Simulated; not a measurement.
Band-structure calculation, with input and output: AlCu$_{3}$

System: AlCu$_{3}$ (Cmmm, 4 atoms in the cell).
Method: DFT PBE, scalar-relativistic, plane waves, PAW, no spin polarisation.

The structure was made by a generator, so it may or may not be a known phase. Figures and captions count atoms from 1; the log counts them from 0 in places.

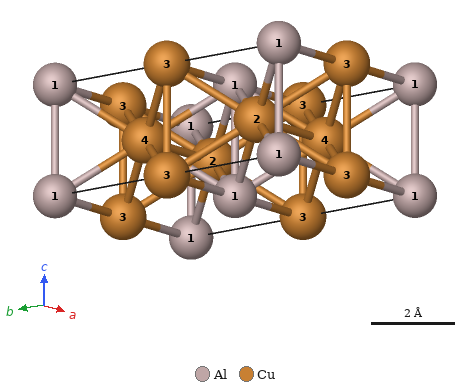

**Figure 1.** The input geometry (ball-and-stick view of the cell 2 times as large as that of the calculation, set on its symmetry axes, seen at an oblique angle; atoms are numbered from 1 in the order of the input). An atom can appear more than once, as a periodic image.

## Summary

```json
{"quantity": "outcome", "value": "converged"}
{"quantity": "space group (tolerance 0.01 Å)", "value": "Cmmm (65)"}
{"quantity": "electrons treated", "value": "60"}
{"quantity": "free energy", "value": "−20413.6031 eV"}
{"quantity": "Fermi energy", "value": "14.547 eV"}
{"quantity": "gap on the k-point mesh", "value": "none (metallic)"}
{"quantity": "pressure", "value": "0.00 GPa"}
{"quantity": "largest force (length of the vector)", "value": "under 0.001 eV/Å"}
{"quantity": "hardware", "value": "1 thread of Intel Xeon (Granite Rapids), 32 GiB of memory available, shared host"}
{"quantity": "wall time", "value": "84 s"}
{"quantity": "peak memory", "value": "1.2 GiB"}
```

## Input
```yaml
crystal:
  lattice:
    - [2.6618825743, -3.4292830155, 0.0]
    - [2.6618825743, 3.4292830155, 0.0]
    - [0.0, 0.0, 2.7653030475]
  atoms:
    - { symbol: Al, position: [0.0, 0.0, 0.0] }
    - { symbol: Cu, position: [0.0, 0.5, 0.5] }
    - { symbol: Cu, position: [0.5, 0.5, 0.0] }
    - { symbol: Cu, position: [0.5, 0.0, 0.5] }
basis:
  ecutwfc: 420
kpoints:
  mp_grid: { grid: [12, 12, 18] }
  band_path:
    path:
      - [[0.0, 0.0, 0.0], [-0.5, 0.5, 0.0], [-0.40062988, 0.59937012, 0.0]]
      - [[0.40062988, 0.40062988, 0.0], [0.0, 0.0, 0.0], [0.0, 0.0, 0.5], [0.40062988, 0.40062988, 0.5]]
      - [[-0.40062988, 0.59937012, 0.5], [-0.5, 0.5, 0.5], [-0.5, 0.5, 0.0]]
      - [[0.0, 0.0, 0.0], [0.0, 0.5, 0.0], [0.0, 0.5, 0.5], [0.0, 0.0, 0.5], [-0.5, 0.5, 0.5]]
    npoints: 14
hamiltonian:
  xc: pbe
scf:
  occupations: { method: gaussian, width: 0.1 }
  n_extra_bands: 10
output:
  forces: true
  stress: true
  eigenvalues: true
  populations: true
  dos: { projected: true, de: 0.02, nscf_kmesh: { grid: [15, 15, 22] } }
  bader: true
  write_density: true
  write_potential: true
  elf: true
  volumetric_format: npy
```

Launch command:
```bash
dft run input.yaml --threads 1 --pin off --max-ram 2560MiB --backend cpu --events-out ev --progress --plain --runs-dir out
```

## Output
```
scf.n_extra_bands = 10 over 30 filled bands (N_el = 60.0): the run solves 40 bands
Engine: dft, x86_64-unknown-linux-gnu
Pseudopotentials: kind: paw
Pseudopotential: Al, paw, valence charge 3, recommended cutoff 420 eV (normal), Al.paw
Pseudopotential: Cu, paw, valence charge 19, recommended cutoff 420 eV (normal), Cu.paw
Functional definition: PBE
  parameter kappa = 0.804
  parameter beta = 0.06672455060314922
  exchange = pbe_x(kappa = kappa, mu = beta*pi^2/3)
  correlation = pbe_c(beta = beta)
Crystal: 4 atoms, lattice volume = 50.485 Å³
Basis set: ecut = 420 eV, 1015 PW (Γ), exchange–correlation on 60×60×40 points (8 copies of the dense FFT grid, shifted against one another)
Bands: 40, of which v1, the nominal top of the filled ones, is band 30 counted from 1 (29 counted from 0)
Symmetry: 8 space group operations
Space group: Cmmm (ITA 65), of the structure as read, at distance tolerance 3.7e-5 Å
k-points: 430 of 2592
Non-local potential: Al, projectors of the file, l = 0: 2, l = 1: 2, l = 2: 1
Non-local potential: Cu, projectors of the file, l = 0: 3, l = 1: 2, l = 2: 3, l = 3: 1
PAW form: soft (Blöchl's): semilocal exchange-correlation on the pseudo side does not see the compensation charge
PAW one-centre angular grid: Al, 110 points (default); XC on 64 Gauss nodes
PAW one-centre angular grid: Cu, 590 points (default); XC on 64 Gauss nodes
Initial density: superposition of atomic densities (neutral atoms: chi_scale 0, normalization atom), corrected by the library's trained network
Initial wavefunctions: pseudopotential atomic-orbital guess
Functional: x = pbe(κ = 0.804, μ = 0.2195149727645171), c = pbe(β = 0.06672455060314922)
SCF iter   1: F=—  HF=-20413.603512 eV  |F-HF|=—  |Δ(HF+E_count)|=         —  Δρ=3.21e-3  dr2=3.13e-3  ethr=1.77e-3  ⟨swp⟩=5.2  Hψ=64285  notcnv=0  defer=350
preconditioner: auto → Kerker (q_TF=auto, 2.808 Å⁻¹)  [metal: Δε(μ)=0.012 eV  Ē_g=11.150 eV  σ=0.100 eV  W_gap=0.07  n_scr=18 (ndim 8)  ℏωp=31.4 eV  f_vac=0.000  D(μ)=0.97/eV (n_scr^D=6)]
SCF iter   2: F=—  HF=-20413.603111 eV  |F-HF|=—  |Δ(HF+E_count)|=   4.01e-4  Δρ=9.76e-4  dr2=5.15e-4  ethr=5.21e-6  ⟨swp⟩=2.1  Hψ=28119  notcnv=0  defer=483
SCF iter   3: F=—  HF=-20413.603024 eV  |F-HF|=—  |Δ(HF+E_count)|=   8.67e-5  Δρ=6.84e-4  dr2=2.51e-4  ethr=8.59e-7  ⟨swp⟩=1.3  Hψ=17528  notcnv=0  defer=483
SCF iter   4: F=—  HF=-20413.602961 eV  |F-HF|=—  |Δ(HF+E_count)|=   6.36e-5  Δρ=1.99e-4  dr2=3.16e-5  ethr=4.19e-7  ⟨swp⟩=2.3  Hψ=22085  notcnv=0  defer=483
SCF iter   5: F=—  HF=-20413.603061 eV  |F-HF|=—  |Δ(HF+E_count)|=   1.00e-4  Δρ=1.14e-4  dr2=7.00e-6  ethr=5.27e-8  ⟨swp⟩=2.2  Hψ=22970  notcnv=0  defer=483
SCF iter   6: F=—  HF=-20413.603060 eV  |F-HF|=—  |Δ(HF+E_count)|=   1.23e-6  Δρ=6.20e-5  dr2=1.48e-6  ethr=1.17e-8  ⟨swp⟩=2.1  Hψ=22328  notcnv=0  defer=483
SCF iter   7: F=-20413.603060 eV  HF=-20413.603060 eV  |F-HF|=5.87e-8  |Δ(HF+E_count)|=   1.23e-7  Δρ=9.21e-6  dr2=5.70e-8  ethr=1.67e-10  ⟨swp⟩=10.2  Hψ=121764  notcnv=0
SCF 1 converged in 7 iterations: F = -20413.603060 eV  dr2 = 5.70e-8
  greatest PAW one-centre occupation: 1.000 electrons in one spin orbital (limit 2), on the Cu atom at site 2 (counted from 0), in its partial waves of l = 0
```

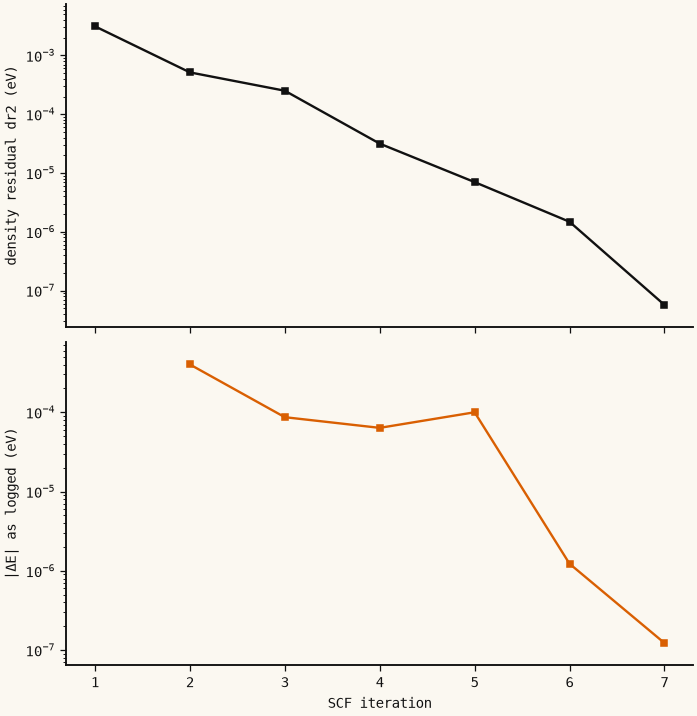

**Figure 2.** Convergence of the self-consistent field: density residual dr2 and size of the energy change against the SCF iteration. The residual falls at every step.

```
NSCF: frozen V_eff on 158 k-points
NSCF: frozen V_eff on 768 k-points
SCF converged after 7 iterations
Free energy (F): -20413.603060 eV
Harris-Foulkes:  -20413.603060 eV  (|F-HF|=5.87e-8)
Internal energy: -20413.598201 eV  (E = F + TS)
E sigma→0 (E₀):  -20413.600630 eV
Entropy (-TS):   -0.004858 eV (-1.215 meV/atom)
Fermi energy:    14.547092 eV
--- Per-component energies (eV) ---
  E_band       = -1196.233202
  E_kinetic    = 923.298169
  E_local      = -14353.005848  (includes V_loc(G=0)·N_el)
  E_nonlocal   = 1177.473657
  E_hartree    = 6394.724929
  E_xc         = -309.253045
  E_vxc        = -376.805223  (∫ρ·V_xc dr)
  E_paw        = -5454.585574  (= ΣΔE_a)
  E_vpaw       = -1356.662509  (= ΣTr[D̂ρ^β])
  E_aug_tail   = 0.000727  (compensation charges beyond the density's cutoff)
  E_ewald      = -8792.251217
  E_smearing   = -0.004858  (= −TS)
  E_closure    = -0.000000  (closes the sum)
  Σ components = -20413.603060   (vs F -20413.603060, Δ=0.00e0)
--- Forces (eV/Å), atoms counted from 1 ---
  atom   1  Al     0.00000000     0.00000000     0.00000000
  atom   2  Cu     0.00000000     0.00000000     0.00000000
  atom   3  Cu    -0.00000000     0.00000000     0.00000000
  atom   4  Cu     0.00000000    -0.00000000     0.00000000
  max |Σ_I F_I| component: 2.52e-29 eV/Å
--- Stress (GPa, compression-positive) ---
        0.001187       0.000000       0.000000
        0.000000      -0.006183       0.000000
        0.000000       0.000000       0.002486
  P = ⅓ Tr σ = -0.0008 GPa (-0.008 kbar)
--- Band table (eV; the first three rows and the last of 430) ---
  k-point 0: bands = ["-98.5290", "-98.5264", "-98.1662", "-55.9976", "-55.9842", "-55.8748", "-55.8713", "-55.8251", "-55.8013", "-55.5964", "-55.5162", "-55.4800", "4.1515", "9.1701", "9.7656", "9.9112", "10.2229", "10.9880", "11.1417", "11.3840", "11.4042", "11.6622", "11.8465", "11.8603", "11.9942", "12.1454", "12.3505", "12.4331", "12.6091", "12.7382", "16.1142", "16.3042", "16.3518", "20.7742", "22.5611", "24.5653", "25.5410", "29.7527", "30.3893", "31.3615"]
  k-point 1: bands = ["-98.5290", "-98.5263", "-98.1662", "-55.9976", "-55.9841", "-55.8754", "-55.8720", "-55.8249", "-55.8011", "-55.5965", "-55.5163", "-55.4807", "4.2132", "9.2037", "9.8084", "9.9353", "10.2325", "10.9649", "11.1137", "11.3065", "11.3977", "11.6651", "11.7123", "11.8591", "12.0304", "12.1387", "12.3408", "12.4283", "12.7746", "12.8429", "16.1361", "16.3703", "16.4365", "20.7800", "21.7827", "24.6478", "26.2777", "29.6437", "29.6842", "29.9525"]
  k-point 2: bands = ["-98.5288", "-98.5262", "-98.1660", "-55.9974", "-55.9840", "-55.8773", "-55.8738", "-55.8243", "-55.8006", "-55.5967", "-55.5166", "-55.4826", "4.3974", "9.3012", "9.9329", "10.0048", "10.2586", "10.8753", "11.0267", "11.1355", "11.4382", "11.5178", "11.6737", "11.8929", "12.0074", "12.1217", "12.2087", "12.4141", "13.1603", "13.1857", "16.2022", "16.4283", "16.8072", "20.1912", "21.0002", "24.8921", "27.3773", "27.8972", "28.2711", "28.4142"]
  k-point 429: bands = ["-98.5275", "-98.5250", "-98.1649", "-55.9966", "-55.9812", "-55.8979", "-55.8944", "-55.8224", "-55.7954", "-55.5973", "-55.5175", "-55.4983", "8.7315", "9.6315", "9.6518", "9.9594", "10.3455", "10.5348", "11.2527", "11.3681", "11.4556", "11.5177", "11.9784", "12.1774", "12.3489", "12.4239", "12.4980", "12.5672", "12.7387", "13.6056", "14.3653", "15.7682", "15.8126", "17.8464", "18.5748", "25.3129", "26.3492", "26.5901", "26.9688", "27.7022"]
--- Löwdin populations: 4 sites ---
  site symbol       q [e]
     0     Al      3.8455
     1     Cu     18.5272
     2     Cu     18.6453
     3     Cu     18.5272
  spilling = 0.007581 (of n_electrons = 60.000000)
--- Bader charges: 4 sites ---
  site symbol  charge [e]  shift [e]
     0     Al      1.2657     0.0008
     1     Cu     -0.5548     0.0003
     2     Cu     -0.1561     0.0002
     3     Cu     -0.5548     0.0003
  estimated error of the sums over rays = 5.0e-4 e
```

## File bader_charges.tsv
```
# site	symbol	x_ang	y_ang	z_ang	partial_charge_e	electrons	volume_ang3	relative_density_drop	shared_charge_e	partial_wave_shift_e
# quadrature_error_electrons = 5.0e-4
0	Al	0.0000	0.0000	0.0000	1.26574	11.73426	8.83	-	1.26574	0.00078
1	Cu	1.3309	1.7146	1.3827	-0.55485	29.55485	14.39	-	-0.55485	0.00026
2	Cu	2.6619	0.0000	0.0000	-0.15605	29.15605	12.88	-	-0.15605	0.00025
3	Cu	1.3309	-1.7146	1.3827	-0.55485	29.55485	14.39	-	-0.55485	0.00026
```

## File populations.tsv
```
# site	symbol	l	j	q
# orbitals = lowdin
# n_electrons = 60.000000
# spilling = 0.007581
0	Al	0_3S	-	1.096853
0	Al	1_3P	-	2.748682
1	Cu	0_3S	-	1.990445
1	Cu	0_4S	-	0.782157
1	Cu	1_3P	-	5.997606
1	Cu	2_3D	-	9.756955
2	Cu	0_3S	-	1.994094
2	Cu	0_4S	-	0.874066
2	Cu	1_3P	-	5.998568
2	Cu	2_3D	-	9.778530
3	Cu	0_3S	-	1.990445
3	Cu	0_4S	-	0.782157
3	Cu	1_3P	-	5.997606
3	Cu	2_3D	-	9.756955
```

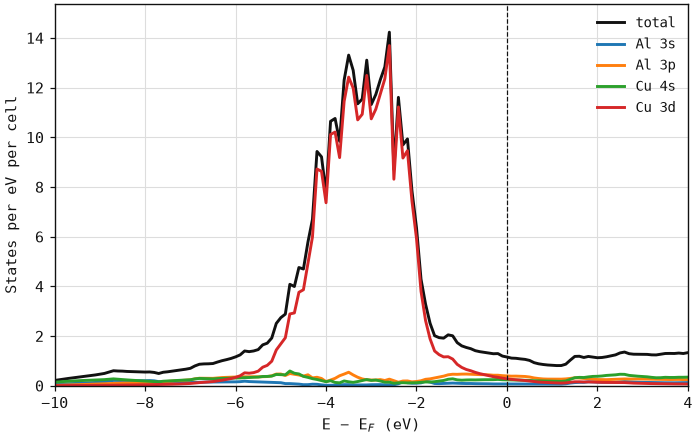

**Figure 3.** Density of states (projected on Löwdin-orthogonalised atomic shells), with energies from the Fermi level. There are states at the Fermi level: a metal at this level of theory.

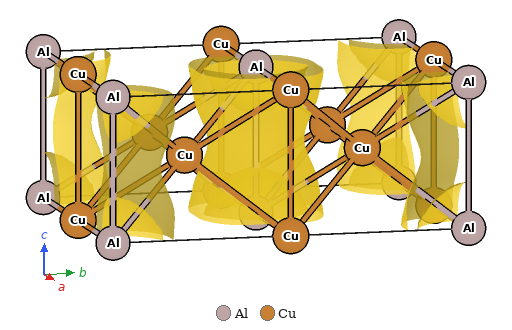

**Figure 4.** Isosurface of the electron localisation function at 0.45 (yellow), seen slightly off an axis. Core shells and regions of very low density are left out. Sticks mark near contacts. The outline is the cell set on symmetry axes. Values along the shortest contacts: Al–Cu (2.57 Å): the ELF is about 0.40 at the midpoint (no shared electron pair). Cu–Cu (2.57 Å): the ELF is about 0.25 at the midpoint (no localised pair between them). Core electrons are frozen (PAW), so the fields are smoothed inside the atomic spheres.

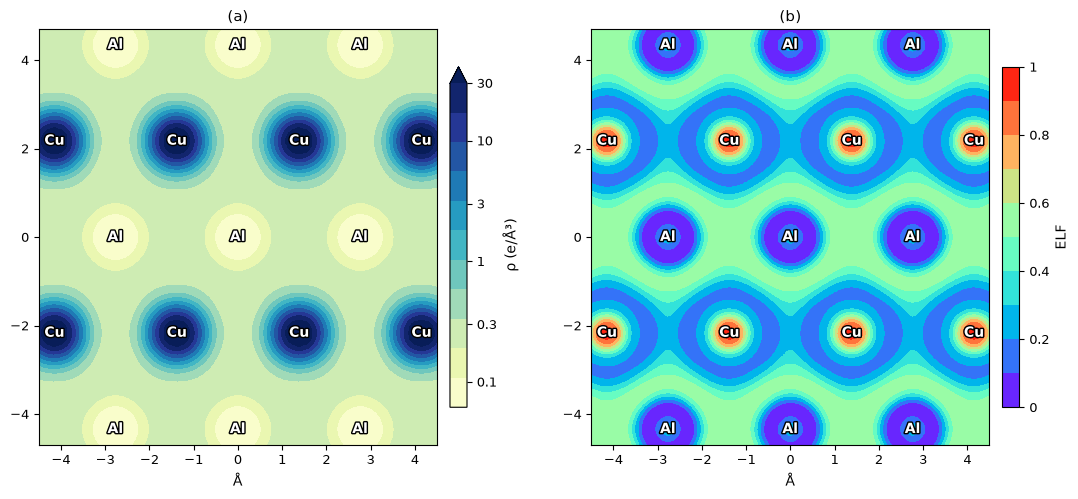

**Figure 5.** (a) valence electron density; (b) electron localisation function on the (110) plane of the conventional cell. Atoms in the plane: Al and Cu. Al–Cu (2.57 Å): the density is about 0.26 e/Å³ at the midpoint; the ELF is about 0.40 at the midpoint (no shared electron pair). Al–Al (2.77 Å): ρ at the midpoint is about 0.25 e/Å³; the ELF is about 0.60 at the midpoint (no localised pair between them). Cu–Cu (2.77 Å): the density is about 0.26 e/Å³ at the midpoint, with its minimum of 0.22 e/Å³ about 1.6 Å from Cu; the ELF is about 0.25 at the midpoint; no shared electron pair. Away from the nuclei the density in this plane falls to 0.21 e/Å³ at its lowest. The strong features right at Cu lie inside the PAW spheres (semicore, d or f shells) and say nothing about bonding.
